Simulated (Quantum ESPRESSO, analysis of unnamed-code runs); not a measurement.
# Migration in HfO2 (P2_1/c): V_O hop (2.5 Å), charge 0 (Quantum ESPRESSO)

Aim: the barrier of one jump in HfO2 (P2_1/c) at charge 0: V_O hop (2.5 Å). The model is a cell of 48 host atoms with 1 O taken out; O is the atom that moves.

Program: Quantum ESPRESSO 7.5. Level of theory: Quantum ESPRESSO plane-wave DFT, PBEsol, GBRV 1.5 PBEsol potentials; nudged elastic band between two relaxed defect structures. Results are calculated unless marked as measured.

## 1. Set-up

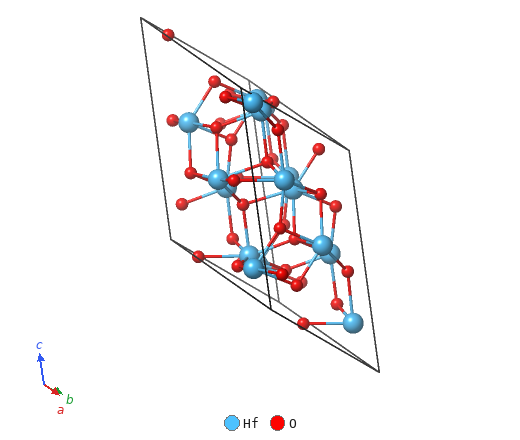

The starting structure, seen slightly off an axis (hafnium blue, oxygen red). Bonds to atoms that aren't drawn are left out. Some periodic images of atoms are drawn too.

The cell holds 47 atoms: 16 Hf and 31 O. Its edges and angles: a = 9.411 Å, b = 8.427 Å, c = 9.411 Å, α = 110.9°, β = 113.5°, γ = 108.4°. It derives from HfO2 (space group P2_1/c). Nearest the centre at fractional (0.641, 0.628, 0.701): O31 at 1.27 Å, Hf8 at 1.69 Å, Hf10 at 1.71 Å, O22 at 2.56 Å, O20 at 2.65 Å, Hf3 at 2.66 Å, O38 at 2.69 Å, O24 at 2.82 Å.

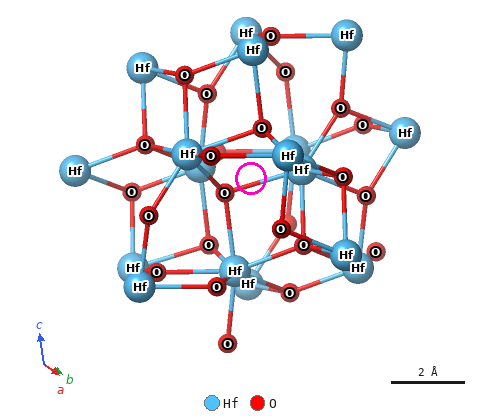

The atoms within 5 Å of the centre. A ring marks the middle of the ideal hop wherever no atom is near it.

The cell's shortest repeat is 8.4 Å.

## 2. Relaxation of the start point, charge 0

A barrier is counted from a minimum, so both ends are relaxed first. Small random displacements break the symmetry of the ideal sites, so that the defect can distort if it gains by it.

Contents of pw.in:

```
&CONTROL
  calculation = 'relax'
  prefix = 'pwscf'
  outdir = './tmp'
  pseudo_dir = './pseudo'
  tprnfor = .true.
  disk_io = 'low'
  nstep = 70
  forc_conv_thr = 0.00078
  etot_conv_thr = 0.0001
/
&SYSTEM
  ibrav = 0
  nat = 47
  ntyp = 2
  ecutwfc = 36
  ecutrho = 288
  nbnd = 193
  occupations = 'fixed'
  nosym = .true.
/
&ELECTRONS
  conv_thr = 5d-08
  electron_maxstep = 100
  mixing_beta = 0.5
/
&IONS
  ion_dynamics = 'bfgs'
/
ATOMIC_SPECIES
Hf   178.4900 hf_pbesol_v1.uspp.F.UPF
O     15.9990 o_pbesol_v1.2.uspp.F.UPF
CELL_PARAMETERS angstrom
  -5.9416700321    5.1632183130    5.1583953549
   4.2040263173   -5.1632183130    5.1655565917
   5.9416700321    5.1632183130   -5.1583953549
ATOMIC_POSITIONS crystal
Hf     0.0828607080    0.4903100580    0.8693646186
Hf     0.0797020463    0.9883372071    0.3643934942
Hf     0.5844084286    0.4915541556    0.3702292641
Hf     0.5855223348    0.9918887049    0.8672820148
Hf     0.3719733555    0.2576241927    0.8375144896
Hf     0.3716377792    0.7577123305    0.3387688739
Hf     0.8718611601    0.2533615912    0.3365899649
Hf     0.8727530567    0.7575715309    0.8368622620
Hf     0.4142084966    0.0041939049    0.1319216281
Hf     0.4176581376    0.5052157110    0.6294133864
Hf     0.9150641298    0.0032176890    0.6290412452
Hf     0.9177882483    0.5041033085    0.1326336501
Hf     0.1258745821    0.2406378484    0.1619763491
Hf     0.1280374868    0.7419357171    0.6600494677
Hf     0.6273286957    0.2431507359    0.6584294079
Hf     0.6266551927    0.7402540100    0.1587795776
O      0.3651648292    0.2144150039    0.5958071660
O      0.3629941200    0.7129162645    0.0916029615
O      0.8640895314    0.2130004269    0.0958426351
O      0.8628575054    0.7139120096    0.5972595595
O      0.3779111027    0.0378785283    0.8961628835
O      0.3780980661    0.5327712986    0.3935088152
O      0.8795188289    0.0349580675    0.4001772337
O      0.8780389948    0.5318234307    0.8968180593
O      0.1409367700    0.2880637676    0.4053501776
O      0.1360402799    0.7868210995    0.9071814286
O      0.6404139880    0.2845271703    0.9082823530
O      0.6398293823    0.7831765215    0.4062524968
O      0.1173269754    0.4635524781    0.0991485150
O      0.1239705195    0.9647498959    0.6042347895
O      0.6214887553    0.4624654885    0.6047972758
O      0.6216108210    0.9683364034    0.1053435346
O      0.3375320013    0.2008740218    0.2057614455
O      0.3377849412    0.7012726581    0.7041840513
O      0.8410515546    0.2043357585    0.7102037796
O      0.8418132258    0.7051116721    0.2062355180
O      0.5040594928    0.0471692807    0.3830046975
O      0.4993543500    0.5457787563    0.8827297395
O      1.0000183823    0.0455963734    0.8814233476
O      1.0047259865    0.5432532106    0.3843200755
O      0.1572755536    0.2944572407    0.7900624894
O      0.1597002032    0.7926785321    0.2886661503
O      0.6597530565    0.2904402310    0.2909110234
O     -0.0022842575    0.4588639245    0.6160949227
O     -0.0025639547    0.9576501076    0.1142311262
O      0.4971831083    0.4575784699    0.1186511213
O      0.4981002188    0.9575238902    0.6141052088
K_POINTS gamma
```

Command:

```console
OMP_NUM_THREADS=1 mpirun -n 4 pw.x -in pw.in > pw.out
```

What it wrote:

```text
[shortened: banners, details of potentials and solvers, and blank lines are left out]
     gamma-point specific algorithms are used
     one sub-group per band group will be used
     scalapack distributed-memory algorithm (size of sub-group:  2*  2 procs)
     bravais-lattice index     =            0
     lattice parameter (alat)  =      17.7847  a.u.
     unit-cell volume          =    3650.0307 (a.u.)^3
     number of atoms/cell      =           47
     number of atomic types    =            2
     number of electrons       =       378.00
     number of Kohn-Sham states=          193
     kinetic-energy cutoff     =      36.0000  Ry
     charge density cutoff     =     288.0000  Ry
     scf convergence threshold =      5.0E-08
     mixing beta               =       0.5000
     number of iterations used =            8  plain     mixing
     energy convergence thresh.=      1.0E-04
     force convergence thresh. =      7.8E-04
     Exchange-correlation= SLA  PW   PSX  PSC
                           (   1   4  10   8   0   0   0)
     nstep                     =           70
     crystal axes: (cart. coord. in units of alat)
               a(1) = (  -0.631338   0.548623   0.548110 )
               a(2) = (   0.446703  -0.548623   0.548871 )
               a(3) = (   0.631338   0.548623  -0.548110 )
     PseudoPot. # 1 for Hf read from file:
     hf_pbesol_v1.uspp.F.UPF
     Pseudo is Ultrasoft + core correction, Zval = 12.0
[...]
PseudoPot. # 2 for O  read from file:
     o_pbesol_v1.2.uspp.F.UPF
     Pseudo is Ultrasoft + core correction, Zval =  6.0
[...]
atomic species   valence    mass     pseudopotential
     Hf               12.00   178.49000     Hf( 1.00)
     O                 6.00    15.99900     O ( 1.00)
     No symmetry found
     site n.     atom                  positions (alat units)
         1        Hf     tau(   1) = (   0.7155729   0.2534173  -0.1619739  )
         2        Hf     tau(   2) = (   0.6212298  -0.2985835   0.3864277  )
         3        Hf     tau(   3) = (   0.0843593   0.2540582   0.3871939  )
         4        Hf     tau(   4) = (   0.6209653   0.2528689   0.3899839  )
         5        Hf     tau(   5) = (   0.4089954   0.5222142  -0.1137654  )
         6        Hf     tau(   6) = (   0.3177210  -0.0259530   0.4339024  )
         7        Hf     tau(   7) = (  -0.2247597   0.5239840   0.4324507  )
         8        Hf     tau(   8) = (   0.3157503   0.5223131   0.4354815  )
[...]
number of k points=     1
                       cart. coord. in units 2pi/alat
        k(    1) = (   0.0000000   0.0000000   0.0000000), wk =   2.0000000
     Dense  grid:   150556 G-vectors     FFT dimensions: ( 100,  90, 100)
     Smooth grid:    53237 G-vectors     FFT dimensions: (  72,  64,  72)
     Check: negative core charge=   -0.000005
     starting charge     345.9999, renormalised to     378.0000
     Self-consistent Calculation
     iteration #  1     ecut=    36.00 Ry     beta= 0.50
     total energy              =   -3540.99284269 Ry
     estimated scf accuracy    <      16.12447101 Ry
     iteration #  2     ecut=    36.00 Ry     beta= 0.50
     total energy              =   -3542.93487678 Ry
     estimated scf accuracy    <       2.22425531 Ry
     iteration #  3     ecut=    36.00 Ry     beta= 0.50
     total energy              =   -3543.25492126 Ry
     estimated scf accuracy    <       0.11168536 Ry
[...]
estimated scf accuracy    <       0.00000065 Ry
[... 156 further cycles ...]
     iteration #  5     ecut=    36.00 Ry     beta= 0.50
     total energy              =   -3543.32678688 Ry
     estimated scf accuracy    <       0.00000003 Ry
     iteration #  6     ecut=    36.00 Ry     beta= 0.50
     total energy              =   -3543.32678689 Ry
     estimated scf accuracy    <          4.3E-09 Ry
     iteration #  7     ecut=    36.00 Ry     beta= 0.50
     End of self-consistent calculation
          k = 0.0000 0.0000 0.0000 (  6643 PWs)   bands (ev):
   -49.3865 -49.3689 -49.3641 -49.3529 -49.3458 -49.3441 -49.3422 -49.3367
   -49.3335 -49.3307 -49.3293 -49.3258 -49.3229 -49.3028 -49.2326 -49.0569
   -18.5065 -18.4826 -18.4533 -18.4141 -18.4100 -18.4062 -18.3756 -18.3522
   -18.3499 -18.3422 -18.3338 -18.3287 -18.3169 -18.3062 -18.2810 -18.2519
   -18.2339 -18.2276 -18.2188 -18.2129 -18.2014 -18.1550 -18.1381 -18.1311
   -18.1107 -18.1058 -18.0952 -18.0862 -18.0625 -18.0561 -18.0364 -18.0204
   -18.0180 -18.0133 -18.0096 -17.9967 -17.9921 -17.9870 -17.9787 -17.9556
   -17.9542 -17.9352 -17.9266 -17.9071 -17.8985 -17.8871 -17.8026 -17.6782
[...]
15.4952
     highest occupied, lowest unoccupied level (ev):    13.6074   15.1544
!    total energy              =   -3543.32678689 Ry
     estimated scf accuracy    <          2.6E-10 Ry
     The total energy is the sum of the following terms:
     one-electron contribution =    -558.09477041 Ry
     hartree contribution      =     496.34361628 Ry
     xc contribution           =   -1431.50151420 Ry
     ewald contribution        =   -2050.07411855 Ry
     convergence has been achieved in   7 iterations
     Forces acting on atoms (cartesian axes, Ry/au):
     atom    1 type  1   force =    -0.00008433    0.00031464   -0.00011389
     atom    2 type  1   force =     0.00006567   -0.00020818   -0.00045175
     atom    3 type  1   force =    -0.00019829   -0.00013968   -0.00006782
     atom    4 type  1   force =    -0.00016387    0.00030739    0.00016407
     atom    5 type  1   force =    -0.00018495    0.00039844    0.00006133
     atom    6 type  1   force =     0.00023542    0.00012732    0.00018809
     atom    7 type  1   force =     0.00000973   -0.00031309    0.00007244
     atom    8 type  1   force =     0.00010909   -0.00024277    0.00034678
[...]
Total force =     0.003844     Total SCF correction =     0.000069
     Energy error            =      3.4E-05 Ry
     Gradient error          =      1.0E-03 Ry/Bohr
     number of scf cycles    =  21
     number of bfgs steps    =  20
     energy             old  =   -3543.3267532199 Ry
     energy             new  =   -3543.3267868873 Ry
     CASE: energy            _new < energy            _old
     new trust radius        =       0.0074929297 bohr
     new conv_thr            =       0.0000000005 Ry
ATOMIC_POSITIONS (crystal)
Hf               0.0825463936        0.4930905431        0.8670150860
Hf               0.0830582221        0.9911260711        0.3670501860
Hf               0.5817460845        0.4936580724        0.3670941354
Hf               0.5847081713        0.9906454759        0.8675683515
Hf               0.3749624064        0.2557385587        0.8398102940
Hf               0.3748096151        0.7562023631        0.3389696411
Hf               0.8749428764        0.2575040712        0.3403871754
Hf               0.8678175156        0.7552055337        0.8378613819
[...]
Check: negative core charge=   -0.000004
     Self-consistent Calculation
     iteration #  1     ecut=    36.00 Ry     beta= 0.50
     total energy              =   -3543.32680450 Ry
     estimated scf accuracy    <       0.00002704 Ry
     iteration #  2     ecut=    36.00 Ry     beta= 0.50
     total energy              =   -3543.32680806 Ry
     estimated scf accuracy    <       0.00000561 Ry
     iteration #  3     ecut=    36.00 Ry     beta= 0.50
     total energy              =   -3543.32680921 Ry
     estimated scf accuracy    <       0.00000097 Ry
[...]
estimated scf accuracy    <       0.00000008 Ry
     iteration #  5     ecut=    36.00 Ry     beta= 0.50
     total energy              =   -3543.32680938 Ry
     estimated scf accuracy    <       0.00000002 Ry
     iteration #  6     ecut=    36.00 Ry     beta= 0.50
     total energy              =   -3543.32680938 Ry
     estimated scf accuracy    <          2.5E-09 Ry
     iteration #  7     ecut=    36.00 Ry     beta= 0.50
     End of self-consistent calculation
          k = 0.0000 0.0000 0.0000 (  6643 PWs)   bands (ev):
   -49.3855 -49.3685 -49.3633 -49.3536 -49.3467 -49.3432 -49.3420 -49.3358
   -49.3328 -49.3297 -49.3288 -49.3254 -49.3229 -49.3037 -49.2334 -49.0582
   -18.5063 -18.4823 -18.4531 -18.4139 -18.4099 -18.4061 -18.3755 -18.3519
   -18.3496 -18.3420 -18.3336 -18.3284 -18.3168 -18.3061 -18.2809 -18.2517
   -18.2337 -18.2274 -18.2186 -18.2127 -18.2011 -18.1550 -18.1375 -18.1311
   -18.1101 -18.1057 -18.0949 -18.0861 -18.0622 -18.0561 -18.0362 -18.0201
   -18.0178 -18.0129 -18.0093 -17.9968 -17.9918 -17.9869 -17.9789 -17.9555
   -17.9540 -17.9351 -17.9268 -17.9074 -17.8988 -17.8878 -17.8035 -17.6791
[...]
15.4961
     highest occupied, lowest unoccupied level (ev):    13.6063   15.1533
!    total energy              =   -3543.32680938 Ry
     estimated scf accuracy    <          2.0E-10 Ry
     The total energy is the sum of the following terms:
     one-electron contribution =    -558.15262488 Ry
     hartree contribution      =     496.37339496 Ry
     xc contribution           =   -1431.50262449 Ry
     ewald contribution        =   -2050.04495497 Ry
     convergence has been achieved in   7 iterations
     Forces acting on atoms (cartesian axes, Ry/au):
     atom    1 type  1   force =     0.00012752    0.00004902   -0.00004665
     atom    2 type  1   force =     0.00031290    0.00011135   -0.00033159
     atom    3 type  1   force =    -0.00030411    0.00018397   -0.00005444
     atom    4 type  1   force =    -0.00026844    0.00010976   -0.00001537
     atom    5 type  1   force =    -0.00036992    0.00017157    0.00008983
     atom    6 type  1   force =    -0.00006400   -0.00000931   -0.00003006
     atom    7 type  1   force =     0.00000855    0.00000403   -0.00005376
     atom    8 type  1   force =     0.00001940   -0.00016020    0.00043813
[...]
Total force =     0.003116     Total SCF correction =     0.000044
     Energy error            =      2.2E-05 Ry
     Gradient error          =      7.0E-04 Ry/Bohr
     bfgs converged in  22 scf cycles and  21 bfgs steps
     (criteria: energy <  1.0E-04 Ry, force <  7.8E-04 Ry/Bohr)
     End of BFGS Geometry Optimization
     Final energy             =   -3543.3268093782 Ry
Begin final coordinates
ATOMIC_POSITIONS (crystal)
Hf               0.0825463936        0.4930905431        0.8670150860
Hf               0.0830582221        0.9911260711        0.3670501860
Hf               0.5817460845        0.4936580724        0.3670941354
Hf               0.5847081713        0.9906454759        0.8675683515
Hf               0.3749624064        0.2557385587        0.8398102940
Hf               0.3748096151        0.7562023631        0.3389696411
Hf               0.8749428764        0.2575040712        0.3403871754
Hf               0.8678175156        0.7552055337        0.8378613819
[...]
End final coordinates
   JOB DONE.
```

The job ended after 13 min (4 MPI ranks of Intel Xeon Platinum 8259CL at 2.50GHz (Skylake/Cascade Lake), shared host; peak memory 1.4 GiB).

The steps of the relaxation:

```tsv
step	energy less that of the first step (eV)
0	0.0000
1	-0.2501
2	-0.3689
3	-0.3927
4	-0.4100
5	-0.4244
6	-0.4331
7	-0.4420
8	-0.4522
9	-0.4600
10	-0.4688
11	-0.4776
12	-0.4835
13	-0.4889
14	-0.4929
15	-0.4963
16	-0.4986
17	-0.5001
18	-0.5010
19	-0.5017
20	-0.5022
21	-0.5025
```

The atoms that moved most (Å):

```tsv
atom	dx	dy	dz	length
O39	0.090	-0.115	-0.151	0.210
O35	-0.078	-0.137	0.100	0.187
O47	-0.081	0.142	0.052	0.172
O44	-0.088	0.122	0.067	0.165
O41	0.055	0.136	-0.075	0.165
O46	-0.094	0.092	0.079	0.154
O37	0.066	-0.086	-0.108	0.153
O33	-0.052	-0.106	0.086	0.146
```

Neighbours of O31 at the end:

```tsv
atom	distance (Å)
Hf10	2.122
Hf8	2.151
Hf15	2.161
Hf3	2.242
O24	2.542
O20	2.616
O17	2.630
O22	2.720
```

This step gave:

```
highest filled level                                                                              : 13.61 eV
lowest empty level                                                                                : 15.15 eV
r.m.s. move of the farther half of the atoms                                                      : 0.07528 Å
largest move from the ideal geometry of this structure, a common shift of the far atoms taken out : 0.2390 Å
```

The relaxation gained 0.502 eV and ended with a largest force component of 0.018 eV/Å.

(Continued in part 2 of 3.)

[Logs are printed without paths, hosts, clocks, repeated set-up lines and the standing remarks that a program may print on its own settings, such as how far it seeks lower states.]

[Hosts, paths, dates, database ids (printed as entryN), source tags and the programs' standing remarks are cut or masked in the printed files.]
